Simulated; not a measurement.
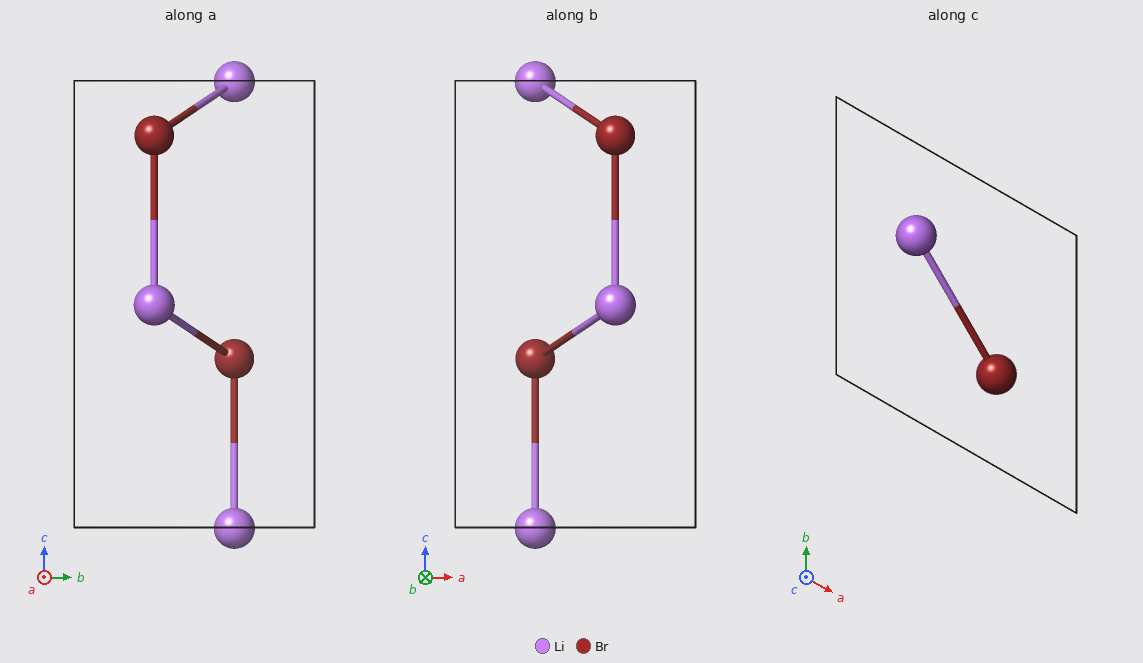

Shown here is a ball-and-stick view of the crystal, taken along the a axis, along the b axis and along the c axis. Atoms at the boundary of the conventional unit cell (the box) are drawn once for each face, edge or corner they touch.

Lattice parameters: a = 4.1920 Å, b = 4.1920 Å, c = 6.7440 Å, α = 90.000°, β = 90.000°, γ = 120.000°.

### Reconstruct the structure as a CIF in P1 with every atom of the cell, with free fractional coordinates to two decimals.

```cif
data_structure
_symmetry_space_group_name_H-M 'P 1'
_symmetry_Int_Tables_number 1
_cell_length_a 4.1920
_cell_length_b 4.1920
_cell_length_c 6.7440
_cell_angle_alpha 90.000
_cell_angle_beta 90.000
_cell_angle_gamma 120.000
_cell_volume 102.63
loop_
_atom_site_label
_atom_site_type_symbol
_atom_site_fract_x
_atom_site_fract_y
_atom_site_fract_z
_atom_site_occupancy
Li1 Li 0.3333 0.6667 0.00 1
Li2 Li 0.6667 0.3333 0.50 1
Br1 Br 0.3333 0.6667 0.38 1
Br2 Br 0.6667 0.3333 0.88 1
```

Provenance: a structure type filled with these elements by a generator (whether the compound takes this form wasn't checked). What is shown is the relaxed result from DFT, PBE, PAW with the program's default frozen-core files, scalar-relativistic.

Time and hardware: the run behind this (4 atoms in its input) took 28 s of wall time on one thread (processor not recorded). The program was a development build.
